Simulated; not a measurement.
Geometry relaxation of Ga$_{2}$S$_{3}$ (part 1 of 3)

System: Ga$_{2}$S$_{3}$ (I4/mmm, 10 atoms in the cell).
Method: DFT, PBEsol, plane waves, PAW, no spin polarisation.

The structure was built on a prototype by a generator. Figures and captions count atoms from 1; the log counts them from 0 in places.

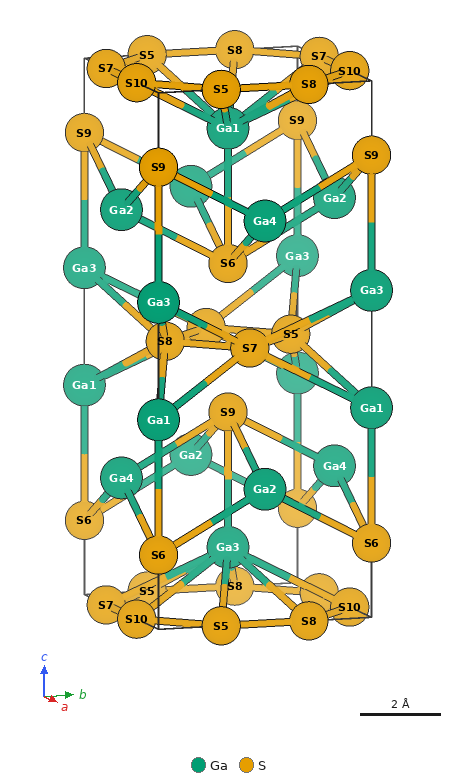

The starting structure (ball-and-stick view of the cell 2 times as large as that of the calculation, set on its symmetry axes, seen slightly off an axis; atoms are numbered from 1 in the order of the input).

The input:
```yaml
crystal:
  lattice:
    - [-2.83236196, 2.83236196, 6.82805466]
    - [2.83236196, -2.83236196, 6.82805466]
    - [2.83236196, 2.83236196, -6.82805466]
  atoms:
    - { symbol: Ga, position: [0.39056346, 0.39056346, 0.0] }
    - { symbol: Ga, position: [0.75, 0.25, 0.5] }
    - { symbol: Ga, position: [0.60943654, 0.60943654, 0.0] }
    - { symbol: Ga, position: [0.25, 0.75, 0.5] }
    - { symbol: S, position: [0.29446598, 0.0, 0.29446598] }
    - { symbol: S, position: [0.13855778, 0.13855778, 0.0] }
    - { symbol: S, position: [0.0, 0.29446598, 0.29446598] }
    - { symbol: S, position: [0.70553402, 0.0, 0.70553402] }
    - { symbol: S, position: [0.86144222, 0.86144222, 0.0] }
    - { symbol: S, position: [0.0, 0.70553402, 0.70553402] }
kpoints:
  mp_grid: { grid: [6, 6, 6] }
hamiltonian:
  xc: pbesol
scf:
  occupations: { method: fermi_dirac, width: 0.03 }
relax:
  f_tol: 0.01
  cell: {}
  max_steps: 120
output:
  write_density: true
  write_potential: true
  elf: true
  volumetric_format: npy
```

Run on 4 threads of Arm Neoverse V1, 24 GiB of memory available, shared host.

Launch command:
```bash
dft run input.yaml --threads 4 --pin off --max-ram 4608MiB --backend cpu --events-out ev --progress --plain --runs-dir out
```

What the program printed:
```
Engine: dft, aarch64-unknown-linux-gnu
Pseudopotentials: kind: paw
Pseudopotential: Ga, paw, valence charge 13, recommended cutoff 420 eV (normal), Ga.paw
Pseudopotential: S, paw, valence charge 6, recommended cutoff 420 eV (normal), S.paw
Functional definition: PBEsol
  exchange = pbesol_x
  correlation = pbesol_c
Crystal: 10 atoms, lattice volume = 219.106 Å³
Basis set: ecut = 420 eV, 4295 PW (Γ), exchange–correlation on 108×108×108 points (8 copies of the dense FFT grid, shifted against one another)
Bands: 54, of which v1, the nominal top of the filled ones, is band 44 counted from 1 (43 counted from 0)
Symmetry: 16 space group operations
Space group: I4/mmm (ITA 139), of the structure as read, at distance tolerance 6.0e-5 Å
k-points: 30 of 216
Non-local potential: Ga, projectors of the file, l = 0: 2, l = 1: 2, l = 2: 3, l = 3: 1
Non-local potential: S, projectors of the file, l = 0: 2, l = 1: 2, l = 2: 2
PAW form: soft (Blöchl's): semilocal exchange-correlation on the pseudo side does not see the compensation charge
PAW frozen core: Ga, regenerated for the run's functional, and the local potential with it (the file was generated under x = pbe(κ = 0.804, μ = 0.2195149727645171), c = pbe(β = 0.06672455060314922))
PAW frozen core: S, regenerated for the run's functional, and the local potential with it (the file was generated under x = pbe(κ = 0.804, μ = 0.2195149727645171), c = pbe(β = 0.06672455060314922))
PAW one-centre angular grid: Ga, 590 points (default); XC on 64 Gauss nodes
PAW one-centre angular grid: S, 110 points (default); XC on 64 Gauss nodes
Initial density: superposition of atomic densities (neutral atoms: chi_scale 0, normalization atom), corrected by the library's trained network
Initial wavefunctions: pseudopotential atomic-orbital guess
Functional: x = pbesol(κ = 0.804, μ = 0.12345679012345678), c = pbesol(β = 0.046)
SCF iter   1: F=—  HF=-20275.352247 eV  |F-HF|=—  |Δ(HF+E_count)|=         —  Δρ=5.92e-3  dr2=1.95e-1  ethr=1.77e-3  ⟨swp⟩=8.3  Hψ=6264  notcnv=0
preconditioner: auto → Kerker (q_TF=auto, 2.343 Å⁻¹)  [metal: Δε(μ)=0.045 eV  Ē_g=11.832 eV  σ=0.030 eV  W_gap=0.35  n_scr=36 (ndim 8)  ℏωp=23.5 eV  f_vac=0.000  D(μ)=3.14/eV (n_scr^D=14)]
SCF iter   2: F=—  HF=-20275.331317 eV  |F-HF|=—  |Δ(HF+E_count)|=   2.09e-2  Δρ=3.41e-3  dr2=7.71e-2  ethr=2.22e-4  ⟨swp⟩=1.1  Hψ=1893  notcnv=0  defer=23
SCF iter   3: F=—  HF=-20275.321624 eV  |F-HF|=—  |Δ(HF+E_count)|=   9.69e-3  Δρ=1.08e-3  dr2=3.92e-3  ethr=8.77e-5  ⟨swp⟩=3.0  Hψ=3104  notcnv=0  defer=50
SCF iter   4: F=—  HF=-20275.319206 eV  |F-HF|=—  |Δ(HF+E_count)|=   2.42e-3  Δρ=4.42e-4  dr2=1.12e-3  ethr=4.46e-6  ⟨swp⟩=2.0  Hψ=2680  notcnv=0  defer=50
SCF iter   5: F=—  HF=-20275.319041 eV  |F-HF|=—  |Δ(HF+E_count)|=   1.65e-4  Δρ=1.02e-4  dr2=4.40e-5  ethr=1.27e-6  ⟨swp⟩=2.0  Hψ=1916  notcnv=0  defer=50
SCF iter   6: F=—  HF=-20275.319121 eV  |F-HF|=—  |Δ(HF+E_count)|=   8.00e-5  Δρ=2.94e-5  dr2=5.22e-6  ethr=5.01e-8  ⟨swp⟩=2.5  Hψ=2628  notcnv=0  defer=51
SCF iter   7: F=—  HF=-20275.319120 eV  |F-HF|=—  |Δ(HF+E_count)|=   4.41e-7  Δρ=1.19e-5  dr2=4.11e-7  ethr=5.93e-9  ⟨swp⟩=2.4  Hψ=2363  notcnv=0  defer=51
SCF iter   8: F=—  HF=-20275.319120 eV  |F-HF|=—  |Δ(HF+E_count)|=   8.39e-8  Δρ=8.66e-6  dr2=1.09e-7  ethr=1.14e-10  ⟨swp⟩=8.0  Hψ=11813  notcnv=0
SCF iter   9: F=-20275.319120 eV  HF=-20275.319120 eV  |F-HF|=1.29e-9  |Δ(HF+E_count)|=   1.75e-7  Δρ=1.58e-6  dr2=7.16e-9  ethr=1.14e-10  ⟨swp⟩=7.5  Hψ=9869  notcnv=0
SCF 1 converged in 9 iterations: F = -20275.319120 eV  dr2 = 7.16e-9
  greatest PAW one-centre occupation: 0.995 electrons in one spin orbital (limit 2), on the Ga atom at site 3 (counted from 0), in its partial waves of l = 2
relax step   1: F+E_penalty+E_count = -20275.31912014 eV  Δ(F+E_penalty+E_count) = +0.000e0 eV  max|allowed force component| = 2.283e0 eV/Å  Δτ_max = 0.0000 Å  P = -0.086 GPa  Ω = 219.106 Å³  (9 SCF iters, dr2 threshold 1.00e-7 eV, accepted)
Crystal: 10 atoms, lattice volume = 208.018 Å³
Basis set: ecut = 420 eV, 4109 PW (Γ), exchange–correlation on 108×108×108 points (8 copies of the dense FFT grid, shifted against one another)
Initial density: handed on by an earlier stage of this run
Initial wavefunctions: those handed on with the density
iter 1 solved again at ethr=7.81e-5 eV; its pass at ethr=3.10e-3 eV (dr2=6.87e-2 eV) is discarded
SCF iter   1: F=—  HF=-20276.509257 eV  |F-HF|=—  |Δ(HF+E_count)|=         —  Δρ=4.10e-3  dr2=6.97e-2  ethr=7.81e-5  ⟨swp⟩=2.5  Hψ=8888  notcnv=0
preconditioner: auto → Kerker (q_TF=auto, 2.364 Å⁻¹)  [metal: Δε(μ)=0.044 eV  Ē_g=11.913 eV  σ=0.030 eV  W_gap=0.32  n_scr=36 (ndim 8)  ℏωp=24.2 eV  f_vac=0.000  D(μ)=5.08/eV (n_scr^D=32)]
SCF iter   2: F=—  HF=-20276.502385 eV  |F-HF|=—  |Δ(HF+E_count)|=   6.87e-3  Δρ=2.43e-3  dr2=2.83e-2  ethr=7.81e-5  ⟨swp⟩=1.1  Hψ=1627  notcnv=0
SCF iter   3: F=—  HF=-20276.498367 eV  |F-HF|=—  |Δ(HF+E_count)|=   4.02e-3  Δρ=5.89e-4  dr2=9.82e-4  ethr=3.22e-5  ⟨swp⟩=3.0  Hψ=3009  notcnv=0
SCF iter   4: F=—  HF=-20276.497988 eV  |F-HF|=—  |Δ(HF+E_count)|=   3.79e-4  Δρ=3.19e-4  dr2=3.24e-4  ethr=1.12e-6  ⟨swp⟩=2.1  Hψ=2731  notcnv=0
SCF iter   5: F=—  HF=-20276.497914 eV  |F-HF|=—  |Δ(HF+E_count)|=   7.43e-5  Δρ=8.28e-5  dr2=3.70e-5  ethr=3.68e-7  ⟨swp⟩=2.3  Hψ=2568  notcnv=0
SCF iter   6: F=—  HF=-20276.497905 eV  |F-HF|=—  |Δ(HF+E_count)|=   8.34e-6  Δρ=2.17e-5  dr2=2.16e-6  ethr=4.20e-8  ⟨swp⟩=2.0  Hψ=2403  notcnv=0
SCF iter   7: F=-20276.497905 eV  HF=-20276.497905 eV  |F-HF|=6.09e-7  |Δ(HF+E_count)|=   1.18e-7  Δρ=1.18e-5  dr2=2.28e-7  ethr=1.14e-9  ⟨swp⟩=9.8  Hψ=14864  notcnv=0
SCF 2 converged in 7 iterations: F = -20276.497905 eV  dr2 = 2.28e-7
[... from here on the iterations of each SCF are left out, up to the last one ...]
relax step   2: F+E_penalty+E_count = -20276.49790465 eV  Δ(F+E_penalty+E_count) = -1.179e0 eV  max|allowed force component| = 2.178e0 eV/Å  Δτ_max = 0.1995 Å  P = -0.215 GPa  Ω = 208.018 Å³  energy of the carried Pulay correction = +1.130e-3 eV  (7 SCF iters, dr2 threshold 1.00e-6 eV, accepted)
Crystal: 10 atoms, lattice volume = 205.441 Å³
Basis set: ecut = 420 eV, 4045 PW (Γ), exchange–correlation on 108×108×108 points (8 copies of the dense FFT grid, shifted against one another)
preconditioner: auto → Kerker (q_TF=auto, 2.369 Å⁻¹)  [metal: Δε(μ)=0.018 eV  Ē_g=11.944 eV  σ=0.030 eV  W_gap=0.15  n_scr=36 (ndim 8)  ℏωp=24.3 eV  f_vac=0.000  D(μ)=9.82/eV (n_scr^D=94)]
SCF 3 converged in 7 iterations: F = -20277.912882 eV  dr2 = 4.50e-7
  Residual-converged pass: ⟨swp⟩=1.0  Hψ=1741  notcnv=0  max |occ|·‖R‖ = 7.0e-9 eV (tolerance 1.0e-8 eV)  dr2=4.50e-7  dr2_onsite=9.37e-8  max |Δocc| = 5.1e-10
relax step   3: F+E_penalty+E_count = -20277.91288243 eV  Δ(F+E_penalty+E_count) = -1.415e0 eV  max|allowed force component| = 1.683e0 eV/Å  Δτ_max = 0.1949 Å  P = -0.230 GPa  Ω = 205.441 Å³  energy of the carried Pulay correction = +1.401e-3 eV  (7 SCF iters, dr2 threshold 1.00e-6 eV, accepted)
Crystal: 10 atoms, lattice volume = 203.638 Å³
Basis set: ecut = 420 eV, 4029 PW (Γ), exchange–correlation on 108×108×108 points (8 copies of the dense FFT grid, shifted against one another)
preconditioner: auto → Kerker (q_TF=auto, 2.372 Å⁻¹)  [metal: Δε(μ)=0.016 eV  Ē_g=12.205 eV  σ=0.030 eV  W_gap=0.13  n_scr=36 (ndim 8)  ℏωp=24.4 eV  f_vac=0.000  D(μ)=8.14/eV (n_scr^D=68)]
SCF 4 converged in 7 iterations: F = -20278.293693 eV  dr2 = 6.77e-7
relax step   4: F+E_penalty+E_count = -20278.29369312 eV  Δ(F+E_penalty+E_count) = -3.808e-1 eV  max|allowed force component| = 3.197e0 eV/Å  Δτ_max = 0.1950 Å  P = +3.900 GPa  Ω = 203.638 Å³  energy of the carried Pulay correction = +1.593e-3 eV  (7 SCF iters, dr2 threshold 1.00e-6 eV, accepted)
Crystal: 10 atoms, lattice volume = 207.165 Å³
Basis set: ecut = 420 eV, 4101 PW (Γ), exchange–correlation on 108×108×108 points (8 copies of the dense FFT grid, shifted against one another)
preconditioner: auto → Kerker (q_TF=auto, 2.365 Å⁻¹)  [metal: Δε(μ)=0.002 eV  Ē_g=12.057 eV  σ=0.030 eV  W_gap=0.02  n_scr=36 (ndim 8)  ℏωp=24.2 eV  f_vac=0.000  D(μ)=7.23/eV (n_scr^D=60)]
SCF 5 converged in 8 iterations: F = -20279.089360 eV  dr2 = 3.91e-7
relax step   5: F+E_penalty+E_count = -20279.08936006 eV  Δ(F+E_penalty+E_count) = -7.957e-1 eV  max|allowed force component| = 7.673e-1 eV/Å  Δτ_max = 0.1948 Å  P = +0.609 GPa  Ω = 207.165 Å³  energy of the carried Pulay correction = +1.219e-3 eV  (8 SCF iters, dr2 threshold 1.00e-6 eV, accepted)
Crystal: 10 atoms, lattice volume = 209.636 Å³
Basis set: ecut = 420 eV, 4173 PW (Γ), exchange–correlation on 108×108×108 points (8 copies of the dense FFT grid, shifted against one another)
preconditioner: auto → Kerker (q_TF=auto, 2.361 Å⁻¹)  [metal: Δε(μ)=0.056 eV  Ē_g=12.108 eV  σ=0.030 eV  W_gap=0.41  n_scr=36 (ndim 8)  ℏωp=24.1 eV  f_vac=0.000  D(μ)=4.54/eV (n_scr^D=32)]
SCF 6 converged in 8 iterations: F = -20279.401738 eV  dr2 = 7.98e-7
relax step   6: F+E_penalty+E_count = -20279.40173758 eV  Δ(F+E_penalty+E_count) = -3.124e-1 eV  max|allowed force component| = 1.058e0 eV/Å  Δτ_max = 0.2000 Å  P = +0.555 GPa  Ω = 209.636 Å³  energy of the carried Pulay correction = +9.614e-4 eV  (8 SCF iters, dr2 threshold 1.00e-6 eV, accepted)
Crystal: 10 atoms, lattice volume = 210.447 Å³
preconditioner: auto → Kerker (q_TF=auto, 2.359 Å⁻¹)  [metal: Δε(μ)=0.027 eV  Ē_g=12.181 eV  σ=0.030 eV  W_gap=0.22  n_scr=36 (ndim 8)  ℏωp=24.0 eV  f_vac=0.000  D(μ)=6.57/eV (n_scr^D=36)]
SCF 7 converged in 9 iterations: F = -20279.855167 eV  dr2 = 1.05e-7
relax step   7: F+E_penalty+E_count = -20279.85516677 eV  Δ(F+E_penalty+E_count) = -4.534e-1 eV  max|allowed force component| = 1.193e0 eV/Å  Δτ_max = 0.1971 Å  P = -0.622 GPa  Ω = 210.447 Å³  energy of the carried Pulay correction = +8.774e-4 eV  (9 SCF iters, dr2 threshold 1.00e-6 eV, accepted)
Crystal: 10 atoms, lattice volume = 207.971 Å³
Basis set: ecut = 420 eV, 4077 PW (Γ), exchange–correlation on 108×108×108 points (8 copies of the dense FFT grid, shifted against one another)
preconditioner: auto → Resta (q_TF=auto, 2.364 Å⁻¹)  ε∞=4.8  [insulator: Δε(μ)=0.081 eV  Ē_g=12.402 eV  σ=0.030 eV  W_gap=0.58  n_scr=36 (ndim 8)  ℏωp=24.2 eV  f_vac=0.000  D(μ)=2.01/eV (n_scr^D=10)  ε∞_Penn≈4.8]
SCF 8 converged in 8 iterations: F = -20280.439148 eV  dr2 = 7.22e-8
  Residual-converged pass: ⟨swp⟩=1.0  Hψ=1740  notcnv=0  max |occ|·‖R‖ = 6.9e-9 eV (tolerance 1.0e-8 eV)  dr2=7.22e-8  dr2_onsite=1.01e-7  max |Δocc| = 1.2e-12
relax step   8: F+E_penalty+E_count = -20280.43914843 eV  Δ(F+E_penalty+E_count) = -5.840e-1 eV  max|allowed force component| = 3.672e-1 eV/Å  Δτ_max = 0.1952 Å  P = +1.194 GPa  Ω = 207.971 Å³  energy of the carried Pulay correction = +1.135e-3 eV  (8 SCF iters, dr2 threshold 1.00e-6 eV, accepted)
Crystal: 10 atoms, lattice volume = 215.525 Å³
Basis set: ecut = 420 eV, 4241 PW (Γ), exchange–correlation on 108×108×108 points (8 copies of the dense FFT grid, shifted against one another)
preconditioner: auto → Kerker (q_TF=auto, 2.350 Å⁻¹)  [metal: Δε(μ)=0.012 eV  Ē_g=12.524 eV  σ=0.030 eV  W_gap=0.10  n_scr=36 (ndim 8)  ℏωp=23.7 eV  f_vac=0.000  D(μ)=4.74/eV (n_scr^D=30)]
SCF 9 converged in 9 iterations: F = -20279.577568 eV  dr2 = 6.56e-7
relax step   9: F+E_penalty+E_count = -20279.57756772 eV  Δ(F+E_penalty+E_count) = +8.616e-1 eV  max|allowed force component| = 7.406e0 eV/Å  Δτ_max = 0.1931 Å  P = +2.511 GPa  Ω = 215.525 Å³  energy of the carried Pulay correction = +3.586e-4 eV  (9 SCF iters, dr2 threshold 1.00e-6 eV, rejected (line search))
Crystal: 10 atoms, lattice volume = 217.114 Å³
Basis set: ecut = 420 eV, 4257 PW (Γ), exchange–correlation on 108×108×108 points (8 copies of the dense FFT grid, shifted against one another)
preconditioner: auto → Kerker (q_TF=auto, 2.347 Å⁻¹)  [metal: Δε(μ)=0.017 eV  Ē_g=12.419 eV  σ=0.030 eV  W_gap=0.14  n_scr=36 (ndim 8)  ℏωp=23.6 eV  f_vac=0.000  D(μ)=3.62/eV (n_scr^D=14)]
SCF 10 converged in 13 iterations: F = -20280.537102 eV  dr2 = 3.90e-11
relax step  10: F+E_penalty+E_count = -20280.53710243 eV  Δ(F+E_penalty+E_count) = -9.795e-2 eV  max|allowed force component| = 3.596e-1 eV/Å  Δτ_max = 0.0269 Å  P = +0.090 GPa  Ω = 217.114 Å³  energy of the carried Pulay correction = +1.988e-4 eV  (13 SCF iters, accepted)
Crystal: 10 atoms, lattice volume = 227.503 Å³
Basis set: ecut = 420 eV, 4469 PW (Γ), exchange–correlation on 108×108×108 points (8 copies of the dense FFT grid, shifted against one another)
preconditioner: auto → Kerker (q_TF=auto, 2.329 Å⁻¹)  [metal: Δε(μ)=0.026 eV  Ē_g=12.295 eV  σ=0.030 eV  W_gap=0.21  n_scr=44 (ndim 8)  ℏωp=23.1 eV  f_vac=0.000  D(μ)=5.09/eV (n_scr^D=32)]
SCF 11 converged in 8 iterations: F = -20280.524349 eV  dr2 = 2.25e-7
relax step  11: F+E_penalty+E_count = -20280.52434925 eV  Δ(F+E_penalty+E_count) = +1.275e-2 eV  max|allowed force component| = 9.083e-1 eV/Å  Δτ_max = 0.0402 Å  P = -1.191 GPa  Ω = 227.503 Å³  energy of the carried Pulay correction = -8.183e-4 eV  (8 SCF iters, dr2 threshold 1.00e-6 eV, rejected (line search))
Crystal: 10 atoms, lattice volume = 220.465 Å³
Basis set: ecut = 420 eV, 4297 PW (Γ), exchange–correlation on 108×108×108 points (8 copies of the dense FFT grid, shifted against one another)
preconditioner: auto → Kerker (q_TF=auto, 2.341 Å⁻¹)  [metal: Δε(μ)=0.032 eV  Ē_g=12.417 eV  σ=0.030 eV  W_gap=0.26  n_scr=44 (ndim 8)  ℏωp=23.5 eV  f_vac=0.000  D(μ)=3.78/eV (n_scr^D=14)]
SCF 12 converged in 12 iterations: F = -20280.561976 eV  dr2 = 6.79e-11
relax step  12: F+E_penalty+E_count = -20280.56197631 eV  Δ(F+E_penalty+E_count) = -2.487e-2 eV  max|allowed force component| = 1.880e-1 eV/Å  Δτ_max = 0.0314 Å  P = +0.016 GPa  Ω = 220.465 Å³  energy of the carried Pulay correction = -1.346e-4 eV  (12 SCF iters, accepted)
Crystal: 10 atoms, lattice volume = 223.032 Å³
Basis set: ecut = 420 eV, 4329 PW (Γ), exchange–correlation on 108×108×108 points (8 copies of the dense FFT grid, shifted against one another)
preconditioner: auto → Kerker (q_TF=auto, 2.337 Å⁻¹)  [metal: Δε(μ)=0.024 eV  Ē_g=12.389 eV  σ=0.030 eV  W_gap=0.19  n_scr=44 (ndim 8)  ℏωp=23.3 eV  f_vac=0.000  D(μ)=4.90/eV (n_scr^D=30)]
SCF 13 converged in 7 iterations: F = -20280.568617 eV  dr2 = 1.23e-7
  Residual-converged pass: ⟨swp⟩=1.0  Hψ=1740  notcnv=0  max |occ|·‖R‖ = 7.0e-9 eV (tolerance 1.0e-8 eV)  dr2=1.23e-7  dr2_onsite=7.47e-8  max |Δocc| = 4.4e-10
relax step  13: F+E_penalty+E_count = -20280.56861731 eV  Δ(F+E_penalty+E_count) = -6.641e-3 eV  max|allowed force component| = 2.650e-2 eV/Å  Δτ_max = 0.0298 Å  P = +0.008 GPa  Ω = 223.032 Å³  energy of the carried Pulay correction = -3.865e-4 eV  (7 SCF iters, dr2 threshold 1.00e-6 eV, accepted)
Crystal: 10 atoms, lattice volume = 223.137 Å³
Basis set: ecut = 420 eV, 4345 PW (Γ), exchange–correlation on 108×108×108 points (8 copies of the dense FFT grid, shifted against one another)
preconditioner: auto → Kerker (q_TF=auto, 2.336 Å⁻¹)  [metal: Δε(μ)=0.006 eV  Ē_g=12.398 eV  σ=0.030 eV  W_gap=0.05  n_scr=44 (ndim 8)  ℏωp=23.3 eV  f_vac=0.000  D(μ)=4.81/eV (n_scr^D=30)]
SCF 14 converged in 6 iterations: F = -20280.568703 eV  dr2 = 1.75e-8
```

Cost: the PBEsol relaxation behind this (10 atoms in its input) took 1.9 min (wall time) on 4 threads of Arm Neoverse V1. The machine was shared, and the program was a development build.
